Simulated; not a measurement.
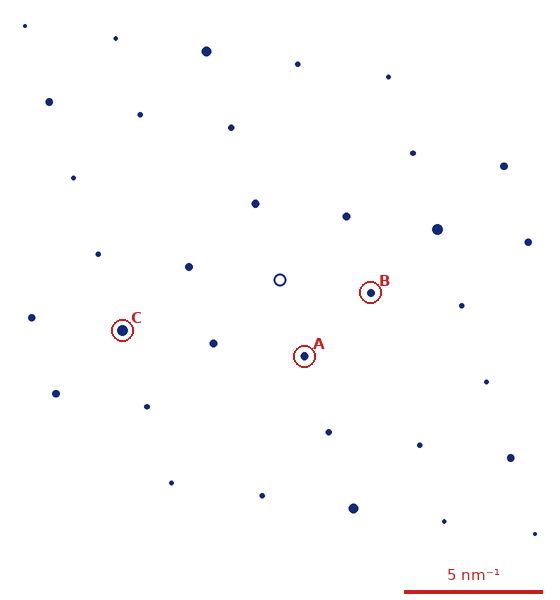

Simulated selected-area electron diffraction pattern (120 kV, kinematic approximation, thin crystal, B = 0.3 Å² for all atoms). The zone axis points towards the electron source and the pattern is seen from the source side.

The sample is Rh, space group P6_3/mmc (No. 194), a = 3.974 Å, c = 12.211 Å (hexagonal axes). Structure: the end point of a relaxation with DFT PBE, scalar-relativistic, plane waves, PAW; the starting structure was generated, so it need not be a known form of this composition.

Spot A is indexed 0 -1 0 and spot B 1 -1 -2.

> Index the other marked spot.

C = A − 2B = -2 1 4 (d = 1.665 Å).

> Find the zone axis.

The cross product of A and B is parallel to [201]; every spot obeys hu + kv + lw = 0.

Timing: the PBE cell relaxation behind this (8 atoms in its input) took 3.9 min of wall time on one thread (processor not recorded). The program was a development build.
